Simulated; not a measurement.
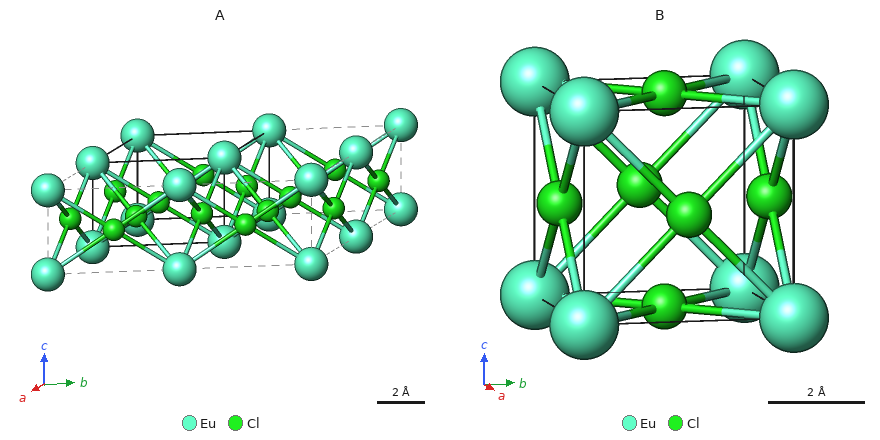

Two structures of EuCl3, each relaxed to rest (conventional cells in solid outline, small ones repeated, not to one scale). Method: DFT PBE, scalar-relativistic, plane waves, PAW, with collinear spins.

**Which structures are these?**

A: 4 atoms a cell on a primitive hexagonal lattice, P6/mmm. B: Cu₃Au (L1₂) type, Pm-3m.

**Which of the two does the method prefer?**

B is lower, by 471 meV/atom at this level of theory (energies at zero smearing). Volumes: A 26.8, B 23.0 Å³/atom.

One or both may be structure types tried for this composition rather than known phases.

Run times: of two timed runs behind this (PBE cell relaxation), the shorter took 1.7 min of wall time and the longer 2.4 min, on one thread of Arm Neoverse N1 or Intel Xeon Platinum 8488C (Sapphire Rapids). Shared hosts; development build.
